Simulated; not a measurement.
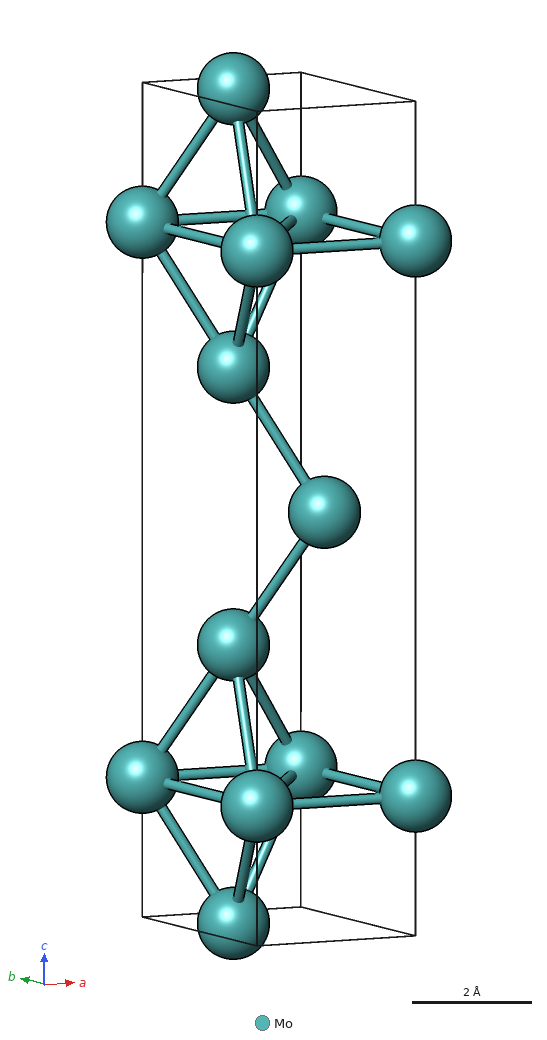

Crystal structure, ball-and-stick style, seen from a general direction. The edges of the conventional unit cell are marked.

Mo, space group P-6m2 (No. 187), a = 2.77 Å, b = 2.77 Å, c = 14.56 Å, α = 90.00°, β = 90.00°, γ = 120.00°.

The numbers come from an electronic-structure code, DFT PBE, scalar-relativistic, plane waves, PAW, using wavefunction cutoff 420 eV, Brillouin-zone sampling on a 30×30×8 mesh, Gaussian smearing of 0.1 eV, no spin polarisation.

Question: How large a gap does the method give, if there is one?

Answer: No gap: in this calculation bands cross the Fermi level.

Question: How far is the cell from zero pressure?

Answer: The computed pressure is 0.0 GPa, close to zero.

Starting structure: a structure type filled with this element by a generator (whether the element takes this form wasn't checked). Earlier steps of the study may have refined or changed the cell and positions. It went into a calculation with the program.

The PBE single point behind this (6 atoms in its input) needed 4.9 min of wall time on one thread of Intel Xeon at 2.5 GHz (Skylake/Cascade Lake), with a peak memory of 1.5 GiB. The host was shared, and the program was a development build.
